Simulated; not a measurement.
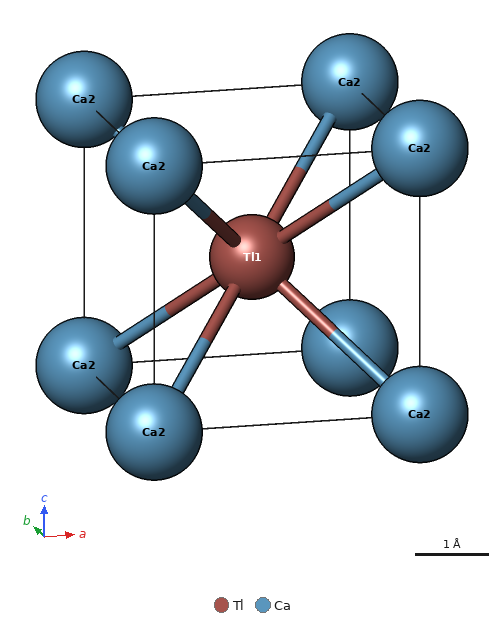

**Figure 1.** The structure as given in the input (ball-and-stick view of the cell of the calculation, seen slightly off an axis; atoms are numbered from 1 in the order of the input). Near neighbours in the crystal (not all of them lie inside the picture): Tl has 8 Ca at 3.30 Å; Ca has 8 Tl at 3.30 Å.

## CaTl: geometry relaxation

CaTl (Pm-3m, 2 atoms in the cell), computed with DFT, PBEsol, plane waves, PAW, no spin polarisation.

The structure is a generated one, with these elements put on the sites of a known structure type; it need not be a known phase. Figures and captions count atoms from 1; the log counts them from 0 in places.

## What the program printed
```
Engine: dft, aarch64-unknown-linux-gnu
Pseudopotentials: kind: paw
Pseudopotential: Tl, paw, valence charge 13, recommended cutoff 420 eV (normal), Tl.paw
Pseudopotential: Ca, paw, valence charge 10, recommended cutoff 420 eV (normal), Ca.paw
Functional definition: PBEsol
  exchange = pbesol_x
  correlation = pbesol_c
Crystal: 2 atoms, lattice volume = 55.522 Å³
Basis set: ecut = 450 eV, 1213 PW (Γ), exchange–correlation on 54×54×54 points (8 copies of the dense FFT grid, shifted against one another)
Bands: 16, of which v1, the nominal top of the filled ones, is band 12 counted from 1 (11 counted from 0)
Symmetry: 48 space group operations
Space group: Pm-3m (ITA 221), of the structure as read, at distance tolerance 1.1e-3 Å
k-points: 10 of 125
Non-local potential: Tl, projectors of the file, l = 0: 2, l = 1: 2, l = 2: 2, l = 3: 1
Non-local potential: Ca, projectors of the file, l = 0: 3, l = 1: 2, l = 2: 2
PAW form: soft (Blöchl's): semilocal exchange-correlation on the pseudo side does not see the compensation charge
PAW frozen core: Tl, regenerated for the run's functional, and the local potential with it (the file was generated under x = pbe(κ = 0.804, μ = 0.2195149727645171), c = pbe(β = 0.06672455060314922))
PAW frozen core: Ca, regenerated for the run's functional, and the local potential with it (the file was generated under x = pbe(κ = 0.804, μ = 0.2195149727645171), c = pbe(β = 0.06672455060314922))
PAW one-centre angular grid: Tl, 590 points (default); XC on 64 Gauss nodes
PAW one-centre angular grid: Ca, 110 points (default); XC on 64 Gauss nodes
Initial density: superposition of atomic densities (neutral atoms: chi_scale 0, normalization atom), corrected by the library's trained network
Initial wavefunctions: pseudopotential atomic-orbital guess
Functional: x = pbesol(κ = 0.804, μ = 0.12345679012345678), c = pbesol(β = 0.046)
SCF iter   1: F=—  HF=-13090.449890 eV  |F-HF|=—  |Δ(HF+E_count)|=         —  Δρ=2.76e-3  dr2=4.91e-3  ethr=1.77e-3  ⟨swp⟩=6.6  Hψ=924  notcnv=0
preconditioner: auto → Resta (q_TF=auto, 2.356 Å⁻¹)  ε∞=3.3  [insulator: Δε(μ)=0.313 eV  Ē_g=15.201 eV  σ=0.100 eV  W_gap=0.52  n_scr=18 (ndim 8)  ℏωp=22.8 eV  f_vac=0.000  D(μ)=1.27/eV (n_scr^D=6)  ε∞_Penn≈3.3]
SCF iter   2: F=—  HF=-13090.448639 eV  |F-HF|=—  |Δ(HF+E_count)|=   1.25e-3  Δρ=9.73e-4  dr2=5.61e-4  ethr=2.13e-5  ⟨swp⟩=2.8  Hψ=376  notcnv=0
SCF iter   3: F=—  HF=-13090.448435 eV  |F-HF|=—  |Δ(HF+E_count)|=   2.04e-4  Δρ=2.69e-4  dr2=2.66e-5  ethr=2.44e-6  ⟨swp⟩=2.0  Hψ=274  notcnv=0
SCF iter   4: F=—  HF=-13090.448447 eV  |F-HF|=—  |Δ(HF+E_count)|=   1.19e-5  Δρ=6.48e-5  dr2=2.49e-6  ethr=1.16e-7  ⟨swp⟩=2.1  Hψ=278  notcnv=0
SCF iter   5: F=—  HF=-13090.448446 eV  |F-HF|=—  |Δ(HF+E_count)|=   5.19e-7  Δρ=1.71e-5  dr2=2.96e-7  ethr=1.08e-8  ⟨swp⟩=2.1  Hψ=226  notcnv=0
SCF iter   6: F=-13090.448446 eV  HF=-13090.448446 eV  |F-HF|=2.56e-9  |Δ(HF+E_count)|=   8.92e-8  Δρ=2.75e-6  dr2=6.75e-9  ethr=4.35e-10  ⟨swp⟩=8.4  Hψ=1034  notcnv=0
SCF 1 converged in 6 iterations: F = -13090.448446 eV  dr2 = 6.75e-9
  greatest PAW one-centre occupation: 0.996 electrons in one spin orbital (limit 2), on the Ca atom at site 1 (counted from 0), in its partial waves of l = 0
relax step   1: F+E_penalty+E_count = -13090.44844630 eV  Δ(F+E_penalty+E_count) = +0.000e0 eV  max|allowed force component| = 3.366e-29 eV/Å  Δτ_max = 0.0000 Å  P = -0.163 GPa  Ω = 55.522 Å³  (6 SCF iters, dr2 threshold 1.00e-7 eV, accepted)
Crystal: 2 atoms, lattice volume = 55.308 Å³
Initial density: handed on by an earlier stage of this run
Initial wavefunctions: those handed on with the density
iter 1 solved again at ethr=2.00e-7 eV; its pass at ethr=3.10e-3 eV (dr2=4.59e-5 eV) is discarded
SCF iter   1: F=—  HF=-13090.448609 eV  |F-HF|=—  |Δ(HF+E_count)|=         —  Δρ=1.96e-4  dr2=5.24e-5  ethr=2.00e-7  ⟨swp⟩=2.0  Hψ=1011  notcnv=0
preconditioner: auto → Resta (q_TF=auto, 2.357 Å⁻¹)  ε∞=3.3  [insulator: Δε(μ)=0.326 eV  Ē_g=15.202 eV  σ=0.100 eV  W_gap=0.52  n_scr=18 (ndim 8)  ℏωp=22.9 eV  f_vac=0.000  D(μ)=1.25/eV (n_scr^D=6)  ε∞_Penn≈3.3]
SCF iter   2: F=—  HF=-13090.448594 eV  |F-HF|=—  |Δ(HF+E_count)|=   1.53e-5  Δρ=8.52e-5  dr2=7.59e-6  ethr=2.00e-7  ⟨swp⟩=2.3  Hψ=234  notcnv=0
SCF iter   3: F=—  HF=-13090.448591 eV  |F-HF|=—  |Δ(HF+E_count)|=   2.84e-6  Δρ=2.59e-5  dr2=3.69e-7  ethr=3.30e-8  ⟨swp⟩=2.3  Hψ=200  notcnv=0
SCF iter   4: F=-13090.448591 eV  HF=-13090.448591 eV  |F-HF|=1.69e-9  |Δ(HF+E_count)|=   1.13e-7  Δρ=2.67e-6  dr2=2.22e-9  ethr=2.88e-10  ⟨swp⟩=8.6  Hψ=972  notcnv=0
SCF 2 converged in 4 iterations: F = -13090.448591 eV  dr2 = 2.22e-9
relax step   2: F+E_penalty+E_count = -13090.44859060 eV  Δ(F+E_penalty+E_count) = -1.443e-4 eV  max|allowed force component| = 2.991e-30 eV/Å  Δτ_max = 0.0000 Å  P = -0.019 GPa  Ω = 55.308 Å³  energy of the carried Pulay correction = +2.284e-5 eV  (4 SCF iters, dr2 threshold 6.62e-8 eV, accepted)
Initial wavefunctions: pseudopotential atomic-orbital guess (no wavefunctions were taken with the density)
iter 1 solved again at ethr=9.41e-7 eV; its pass at ethr=3.10e-3 eV (dr2=2.16e-4 eV) is discarded
SCF iter   1: F=—  HF=-13090.448573 eV  |F-HF|=—  |Δ(HF+E_count)|=         —  Δρ=4.24e-6  dr2=3.96e-9  ethr=9.41e-7  ⟨swp⟩=2.1  Hψ=1284  notcnv=0
eigensolver tolerance schedule: the retry pair's looser diagonalisation over-reported the residual by 54701.70 of it (diagonalisation noise at an unbounded share of the residual, at the tolerance the schedule requests for it); recorded, not acted on — ethr = c·dr2/N_el stays at c = 1.0e-1
preconditioner: auto → Resta (q_TF=auto, 2.357 Å⁻¹)  ε∞=3.3  [insulator: Δε(μ)=0.325 eV  Ē_g=15.209 eV  σ=0.100 eV  W_gap=0.52  n_scr=18 (ndim 8)  ℏωp=22.9 eV  f_vac=0.000  D(μ)=1.25/eV (n_scr^D=6)  ε∞_Penn≈3.3]
SCF iter   2: F=—  HF=-13090.448576 eV  |F-HF|=—  |Δ(HF+E_count)|=   3.38e-6  Δρ=2.08e-6  dr2=9.55e-10  ethr=1.72e-11  ⟨swp⟩=3.0  Hψ=355  notcnv=0
SCF iter   3: F=—  HF=-13090.448576 eV  |F-HF|=—  |Δ(HF+E_count)|=  8.26e-10  Δρ=6.75e-7  dr2=1.42e-10  ethr=4.15e-12  ⟨swp⟩=3.0  Hψ=281  notcnv=0
SCF iter   4: F=-13090.448576 eV  HF=-13090.448576 eV  |F-HF|=7.28e-12  |Δ(HF+E_count)|=  1.22e-10  Δρ=1.77e-7  dr2=1.52e-11  ethr=1.00e-12  ⟨swp⟩=4.1  Hψ=646  notcnv=0
SCF 3 converged in 4 iterations: F = -13090.448576 eV  dr2 = 1.52e-11
relax step   3: F+E_penalty+E_count = -13090.44857624 eV  Δ(F+E_penalty+E_count) = +1.435e-5 eV  max|allowed force component| = 5.654e-30 eV/Å  Δτ_max = 0.0000 Å  P = -0.019 GPa  Ω = 55.308 Å³  stress off target by 1.94e-2 GPa  SCF on the basis re-selected at this cell (its energy is not comparable with the rows above)  (4 SCF iters)
```

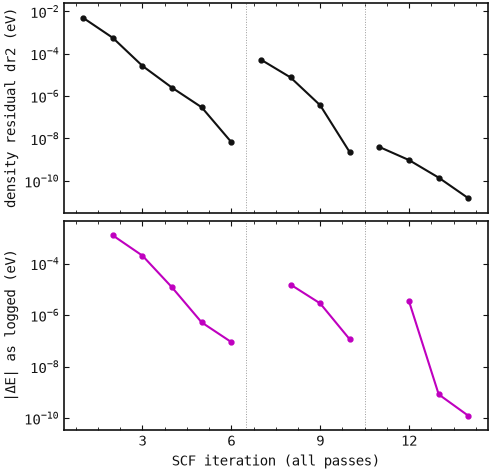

**Figure 2.** Convergence of the self-consistent field: density residual dr2 and size of the energy change against the SCF iteration. The dotted lines part the SCF passes of the relaxation: geometry steps, rejected trials and re-solves on a re-selected basis. The passes take 6, 4 and 4 iterations.

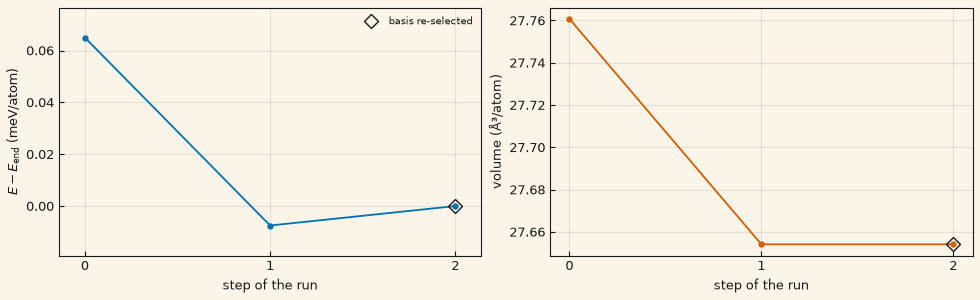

**Figure 3.** Progress of the relaxation, step by step (the first geometry is step 0 here and step 1 in the log). The energy falls by 0.1 meV per atom in 1 geometry step. All forces vanish by symmetry, so only the cell relaxes. The pressure goes from −0.16 to −0.02 GPa. The atoms keep their places relative to the cell (all moves are under 0.005 Å). The volume changes by −0.4 %, with a = b = c 3.815 → 3.810 Å (−0.1 %). Among the contacts that change: Tl1–Ca2 3.304 → 3.300 Å. The space group stays Pm-3m (No. 221). A last SCF at the same geometry on a re-selected plane-wave basis shifts the energy by +0.0 meV per atom. (Atoms are counted from 1 in the order of the input.)

```
basis re-selected at this cell: Δ(F+E_penalty+E_count) = +1.435e-5 eV, ΔP = -0.000 GPa vs the last step (what re-selecting the basis moved, of the pressure what is left beyond the Pulay correction that the steps carried, after the strain that the cell walked since its last selection, with what the two solves' SCF thresholds leave and, on support functions, any second-order correction that the steps lacked; it is no measure of the basis error at this ecutwfc). This SCF's stress stands 1.94e-2 GPa from its target on what of the cell is left free (relax.cell.stress_tol is 5.00e-2 GPa) and its largest allowed force component is 5.65e-30 eV/Å (relax.f_tol is 1.00e-2 eV/Å): within both
SCF converged after 4 iterations
Free energy (F): -13090.448576 eV
Harris-Foulkes:  -13090.448576 eV  (|F-HF|=7.28e-12)
Internal energy: -13090.408495 eV  (E = F + TS)
E sigma→0 (E₀):  -13090.428536 eV
Entropy (-TS):   -0.040081 eV (-20.040 meV/atom)
Fermi energy:    9.259659 eV
--- Per-component energies (eV) ---
  E_band       = -128.670567
  E_kinetic    = 612.983540
  E_local      = -1589.054782  (includes V_loc(G=0)·N_el)
  E_nonlocal   = 383.038448
  E_hartree    = 558.792098
  E_xc         = -364.593565
  E_vxc        = -312.774109  (∫ρ·V_xc dr)
  E_paw        = -10855.444852  (= ΣΔE_a)
  E_vpaw       = -340.447800  (= ΣTr[D̂ρ^β])
  E_aug_tail   = 0.000027  (compensation charges beyond the density's cutoff)
  E_ewald      = -1836.286468
  E_core_change = 0.157059  (= ΣΔE_core)
  E_smearing   = -0.040081  (= −TS)
  E_closure    = 0.000000  (closes the sum)
  Σ components = -13090.448576   (vs F -13090.448576, Δ=0.00e0)
--- Forces (eV/Å), atoms counted from 1 ---
  atom   1  Tl    -0.00000000    -0.00000000     0.00000000
  atom   2  Ca     0.00000000    -0.00000000     0.00000000
  max |Σ_I F_I| component: 1.18e-29 eV/Å
--- Stress (GPa, compression-positive) ---
       -0.019434      -0.000000      -0.000000
       -0.000000      -0.019434      -0.000000
       -0.000000      -0.000000      -0.019434
  P = ⅓ Tr σ = -0.0194 GPa (-0.194 kbar)
--- Band table (eV; the first three rows and the last of 10) ---
  k-point 0: bands = ["-31.6464", "-12.7268", "-12.7233", "-12.7233", "-2.0408", "-2.0408", "-1.8743", "-1.8743", "-1.8688", "1.2982", "10.4121", "10.4121", "10.9881", "12.5900", "12.5900", "14.0131"]
  k-point 1: bands = ["-31.6422", "-12.7909", "-12.7194", "-12.7188", "-2.0272", "-1.9179", "-1.9118", "-1.9102", "-1.8676", "2.0701", "7.9089", "10.6205", "11.1460", "11.6404", "13.2705", "13.5877"]
  k-point 2: bands = ["-31.6397", "-12.8313", "-12.7159", "-12.7156", "-2.0187", "-1.9455", "-1.9321", "-1.8652", "-1.8347", "2.8611", "6.3271", "10.8303", "11.2012", "11.2773", "13.4203", "14.3565"]
  k-point 9: bands = ["-31.6270", "-12.8032", "-12.8032", "-12.8032", "-2.0095", "-2.0095", "-2.0095", "-1.6802", "-1.6802", "5.2870", "8.0734", "8.0734", "8.0734", "13.4957", "13.4957", "13.4957"]
--- Relaxed structure (2 steps of the walk, 2 accepted, 1 SCFs on fresh bases) ---
  F+E_penalty+E_count = -13090.44857624 eV   max|allowed force component| = 5.654e-30 eV/Å   (the final SCF, on the basis selected at the relaxed cell)
  cell:  # Å, volume = 55.3082 Å³
    - [3.8100425855683637, -1.6049416203226965e-35, -1.6049416203226965e-35]
    - [-1.6049416203226965e-35, 3.8100425855683637, 0.0]
    - [-1.6049416203226965e-35, 0.0, 3.8100425855683637]
  atoms:
    - { symbol: Tl, position: [0.5, 0.5, 0.5] }
    - { symbol: Ca, position: [9.345184824401648e-40, 1.6433569425617074e-38, 9.818186930595453e-91] }
```

## File rho_z.tsv
```
# z_ang	rho[e/angstrom^3]
# format = dft-planar-average/11
# lattice	3.810042586	-0.000000000	-0.000000000
# lattice	-0.000000000	3.810042586	0.000000000
# lattice	-0.000000000	0.000000000	3.810042586
# sites	2
# site	81	1.905021293	1.905021293	1.905021293
# site	20	0.000000000	0.000000000	-0.000000000
0.000000	6.011818e-1
0.141113	5.736007e-1
0.282225	4.967165e-1
0.423338	3.905830e-1
0.564451	2.868998e-1
0.705563	2.139542e-1
0.846676	1.840577e-1
0.987789	1.954929e-1
1.128902	2.433382e-1
1.270014	3.248248e-1
1.411127	4.339926e-1
1.552240	5.571011e-1
1.693352	6.708500e-1
1.834465	7.419937e-1
1.975578	7.419937e-1
2.116690	6.708500e-1
2.257803	5.571011e-1
2.398916	4.339926e-1
2.540028	3.248248e-1
2.681141	2.433382e-1
2.822254	1.954929e-1
2.963366	1.840577e-1
3.104479	2.139542e-1
3.245592	2.868998e-1
3.386705	3.905830e-1
3.527817	4.967165e-1
3.668930	5.736007e-1
```

## File v_z.tsv
```
# z_ang	v_es[eV]	v_tot[eV]
# format = dft-planar-average/11
# xc	pbesol
# density_cutoff_ev	1800
# datasets	Tl=:simpson_from_first_knot:soft:shift=-1050779	Ca=:simpson_from_first_knot:soft:shift=-396807
# lattice	3.810042586	-0.000000000	-0.000000000
# lattice	-0.000000000	3.810042586	0.000000000
# lattice	-0.000000000	0.000000000	3.810042586
# sites	2
# site	81	1.905021293	1.905021293	1.905021293
# site	20	0.000000000	0.000000000	-0.000000000
0.000000	1.396207e0	-8.600780e0
0.141113	1.722681e0	-8.199159e0
0.282225	2.638858e0	-7.077271e0
0.423338	3.948374e0	-5.483325e0
0.564451	5.363120e0	-3.770141e0
0.705563	6.554197e0	-2.339287e0
0.846676	7.253360e0	-1.550249e0
0.987789	7.180190e0	-1.758493e0
1.128902	6.255030e0	-3.051996e0
1.270014	4.898359e0	-4.966391e0
1.411127	3.602427e0	-6.893141e0
1.552240	2.626235e0	-8.399192e0
1.693352	2.022069e0	-9.370801e0
1.834465	1.746085e0	-9.834586e0
1.975578	1.746085e0	-9.834586e0
2.116690	2.022069e0	-9.370801e0
2.257803	2.626235e0	-8.399192e0
2.398916	3.602427e0	-6.893141e0
2.540028	4.898359e0	-4.966391e0
2.681141	6.255030e0	-3.051996e0
2.822254	7.180190e0	-1.758493e0
2.963366	7.253360e0	-1.550249e0
3.104479	6.554197e0	-2.339287e0
3.245592	5.363120e0	-3.770141e0
3.386705	3.948374e0	-5.483325e0
3.527817	2.638858e0	-7.077271e0
3.668930	1.722681e0	-8.199159e0
```

## Trajectory as extended XYZ (Å, eV, eV/Å), 3 frames, from step=1 to step=3
```
2
Lattice="3.8149 0.0000 0.0000 0.0000 3.8149 0.0000 0.0000 0.0000 3.8149" Properties=species:S:1:pos:R:3:forces:R:3 step=1 energy=-13090.44845 pressure_GPa=-0.16
Tl    1.9075    1.9075    1.9075    0.0000   0.0000   0.0000
Ca    0.0000    0.0000    0.0000    0.0000   0.0000   0.0000
2
Lattice="3.8100 0.0000 0.0000 0.0000 3.8100 0.0000 0.0000 0.0000 3.8100" Properties=species:S:1:pos:R:3:forces:R:3 step=2 energy=-13090.44859 pressure_GPa=-0.02
Tl    1.9050    1.9050    1.9050    0.0000   0.0000   0.0000
Ca    0.0000    0.0000    0.0000    0.0000   0.0000   0.0000
2
Lattice="3.8100 0.0000 0.0000 0.0000 3.8100 0.0000 0.0000 0.0000 3.8100" Properties=species:S:1:pos:R:3:forces:R:3 step=3 energy=-13090.44858 pressure_GPa=-0.02
Tl    1.9050    1.9050    1.9050    0.0000   0.0000   0.0000
Ca    0.0000    0.0000    0.0000    0.0000   0.0000   0.0000
```

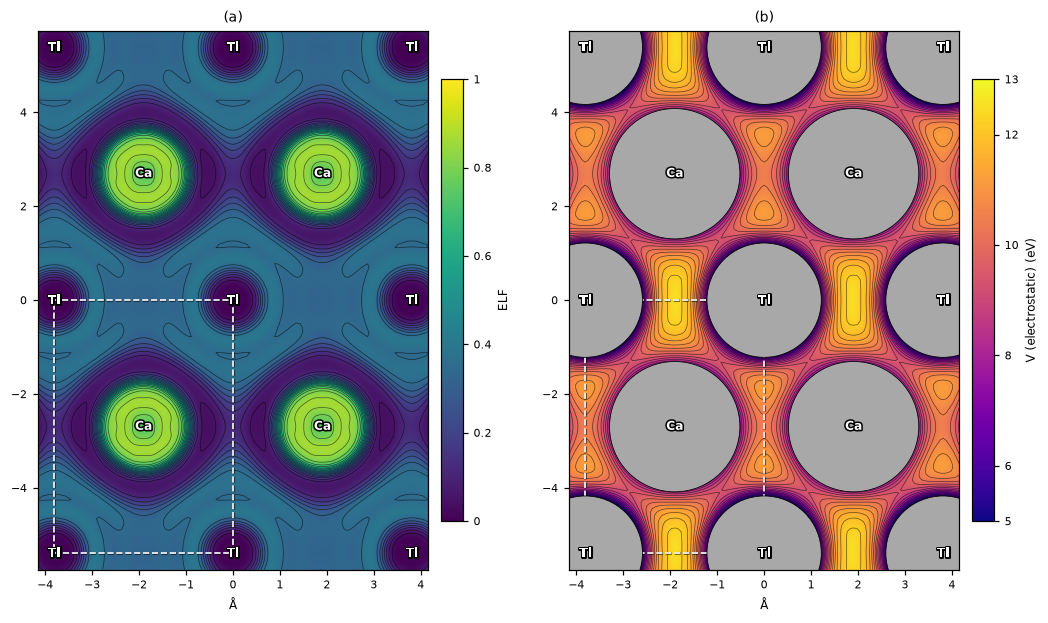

**Figure 4.** (a) electron localisation function; (b) electrostatic potential energy of an electron on the (101) plane of the conventional cell. Grey discs, where drawn, cover atomic cores. The section cuts through Tl and Ca sites. Ca–Tl (3.30 Å): the ELF is about 0.25 at the midpoint and 0.05 at its lowest between the atoms (no localised pair between them). The strong features right at Ca lie inside the PAW spheres (semicore, d or f shells) and say nothing about bonding. Outside the cores the potential energy rises away from the atoms and is highest about 1.9 Å from the nearest atoms; outside the discs it spans about 7 eV, and its zero is arbitrary. The fields are those of the smooth PAW valence density.

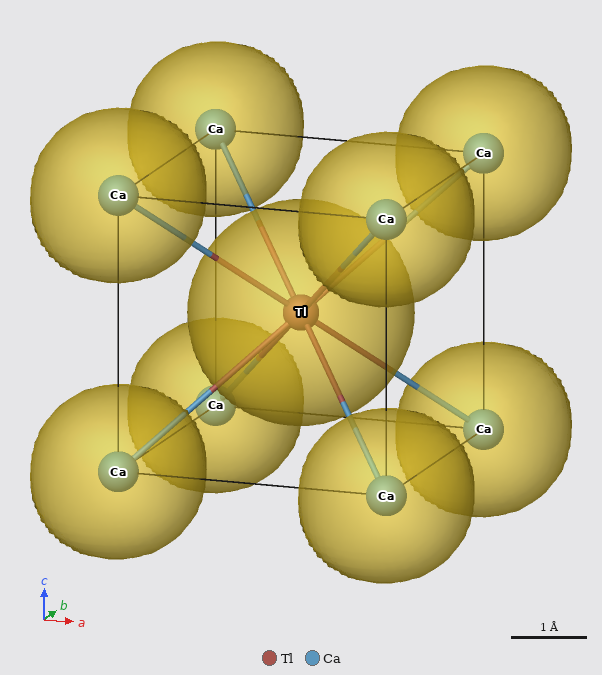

**Figure 5.** Isosurface of the valence electron density at 0.15 e/Å³ (yellow), seen slightly off an axis. Sticks mark near contacts. The outline is the cell set on symmetry axes. At this value the density breaks into separate islands; it holds about 85 % of the electrons treated as valence (semicore included). It is pinched off along the Ca–Tl (3.30 Å) contacts. On the grid the lowest density along these lines, outside the cores, is 0.1 e/Å³ (Ca–Tl, 3.30 Å).

The run was set up as follows.

## Input file
```yaml
crystal:
  lattice:
    - [3.814937, 0.0, 0.0]
    - [0.0, 3.814937, 0.0]
    - [0.0, 0.0, 3.814937]
  atoms:
    - { symbol: Tl, position: [0.5, 0.5, 0.5] }
    - { symbol: Ca, position: [0.0, 0.0, 0.0] }
  symmetry: { tolerance: 0.0003 }
kpoints:
  mp_grid: { grid: [5, 5, 5], shift: [0.5, 0.5, 0.5] }
magnetization:
  spin_polarized: false
scf:
  occupations: { method: fermi_dirac }
hamiltonian:
  pseudopotentials: { kind: paw }
  xc: pbesol
basis:
  ecutwfc: "450 eV"
output:
  forces: true
  stress: true
  eigenvalues: true
  write_density: true
  write_potential: true
  elf: true
  volumetric_format: npy
relax:
  max_steps: 40
  cell: {}
```

Command:
```bash
dft run input.yaml --threads 1 --pin off --max-ram 2560MiB --backend cpu --events-out ev --progress --plain --runs-dir out
```

## Results in brief

| quantity | value |
| --- | --- |
| outcome | converged |
| space group (tolerance 0.01 Å) | Pm-3m (221) |
| electrons treated | 23 |
| free energy | −13090.4486 eV |
| Fermi energy | 9.260 eV |
| pressure | −0.02 GPa |
| final volume | 55.31 Å³ |
| largest force (length of the vector) at the end | under 0.001 eV/Å |
| final cell | a = 3.810 Å, b = 3.810 Å, c = 3.810 Å, α = 90.00°, β = 90.00°, γ = 90.00° |
| hardware | 1 thread of Arm Neoverse V1, 24 GiB of memory available, shared host |
| wall time | 2.9 s |
| peak memory | 0.29 GiB |

## Notes

Settings chosen away from the usual ones: kpoints.mp_grid.shift set to [0.5, 0.5, 0.5] (from [0, 0, 0]); basis.ecutwfc set to 450 eV (from 420). Spin–orbit coupling is left out, which matters for Tl.
